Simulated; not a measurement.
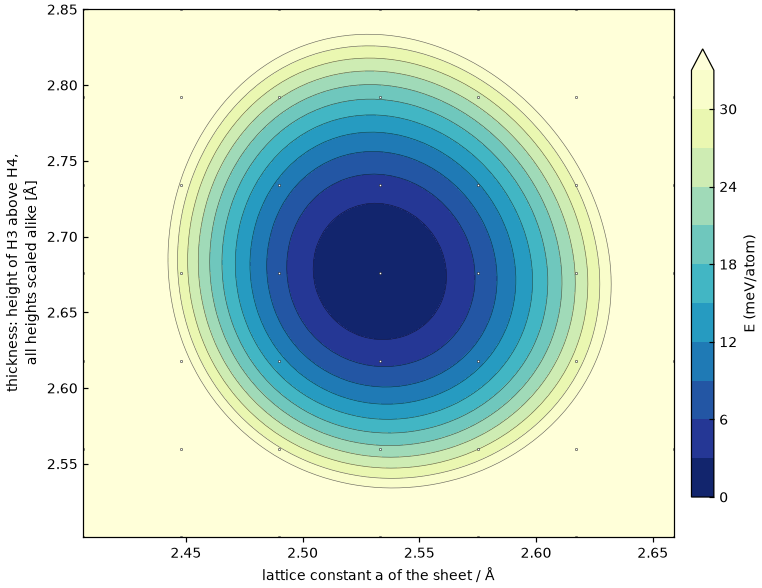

A two-dimensional sheet of HC of the chair type (4 atoms in the cell). The lattice constant and the thickness of a sheet are varied, nothing relaxed. Coordinates scanned: (1) lattice constant a of the sheet (both vectors scaled alike); (2) thickness: height of H3 above H4, all heights scaled alike. The scan uses a 7 × 7 grid. Points are written as (first, second). Energies are in meV/atom, from the lowest grid point. All numbers below come from DFT PBE+D3(BJ), scalar-relativistic, plane waves, PAW. Settings: cutoff 420 eV, k-mesh 12×12×1, gaussian smearing 0.02 eV, no spin polarisation.

The picture shows filled contours, dots at the grid points, one colour for all values above the top of the scale. Between grid points the surface is interpolated.

### Where is the minimum, and how stiff is the well along each coordinate?

The interpolated minimum is at the first coordinate ≈ 2.533 Å, the second coordinate ≈ 2.676 Å. The curvatures there are about 30 eV/Å² and 12 eV/Å², with a cross term of about 1 eV/Å² (per cell of 4 atoms). Round the minimum the two coordinates are weakly coupled (coupling 0.06 in units of the two stiffnesses).

Time and hardware: the run behind this (4 atoms in its input) took 2.4 min on one thread of Intel Xeon Platinum 8375C (Ice Lake). The command was `dft run input.yaml --threads 1 --pin off --max-ram 3072MiB --backend cpu --events-out ev --progress --plain --runs-dir out`. The host was shared, and the program was a development build.
